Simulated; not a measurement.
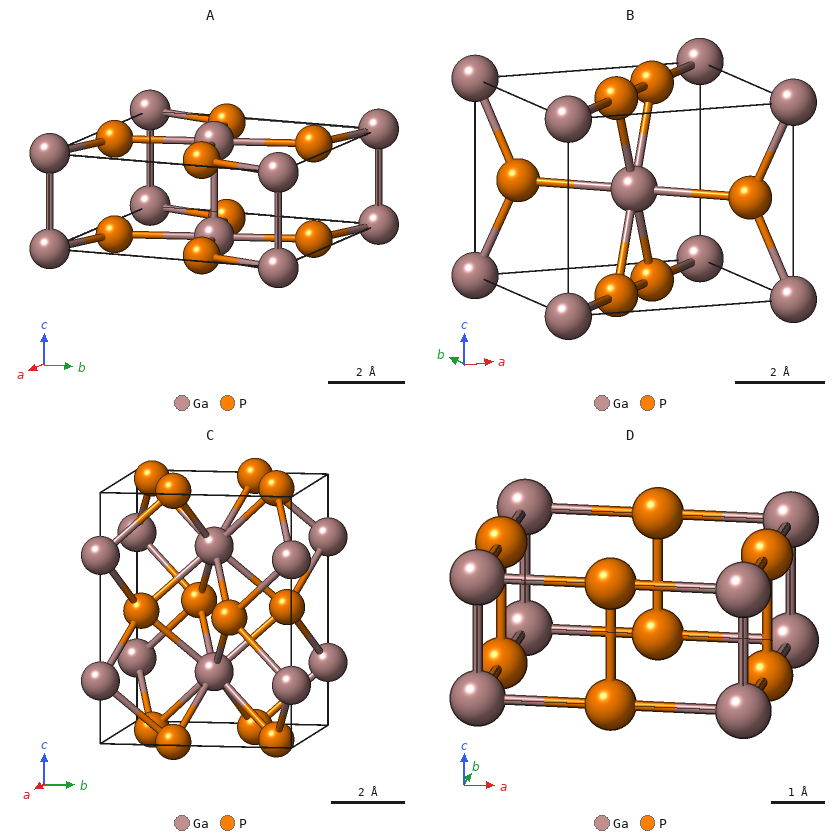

Four structures of GaP2, each relaxed to rest (conventional cells in solid outline, small ones repeated, each panel with its own scale). Method: DFT PBE, scalar-relativistic, plane waves, PAW, without spin polarisation.

What are the structures shown?

A: 6 atoms a cell on a primitive tetragonal lattice, P4/mbm; B: 6 atoms a cell on a primitive tetragonal lattice, P4_2/mnm; C: 12 atoms a cell on a body-centred tetragonal lattice, I4/mcm; D: 3 atoms a cell on a primitive tetragonal lattice, P4/mmm.

Which of these is lowest in energy, and how far above it do the others lie?

A, then C (+100 meV/atom), D (+423 meV/atom) and B (+453 meV/atom), energies at zero smearing.

Collect the results in a table.

| panel | structure | E − E(lowest) (meV/atom) | volume (Å³/atom) | gap (eV) |
| --- | --- | --- | --- | --- |
| A | P4/mbm | 0 | 18.5 | metal |
| C | I4/mcm | 100 | 16.7 | metal |
| D | P4/mmm | 423 | 20.7 | metal |
| B | P4_2/mnm | 453 | 23.3 | metal |

Some of these may be structure types tried for this composition rather than known phases, and the most stable form need not be among them. Gaps are taken on the k-mesh, the band path or extra points of each run.

Wall time of the runs: PBE single point (3 atoms), 54 s; PBE cell relaxation (3 runs, 6 atoms), 98 s to 7.9 min each. They ran on one thread of various Arm Neoverse and Intel Xeon processors. The times give a sense of scale, and aren't a controlled comparison. The hosts were shared, so the times are rough. The program was a development build.
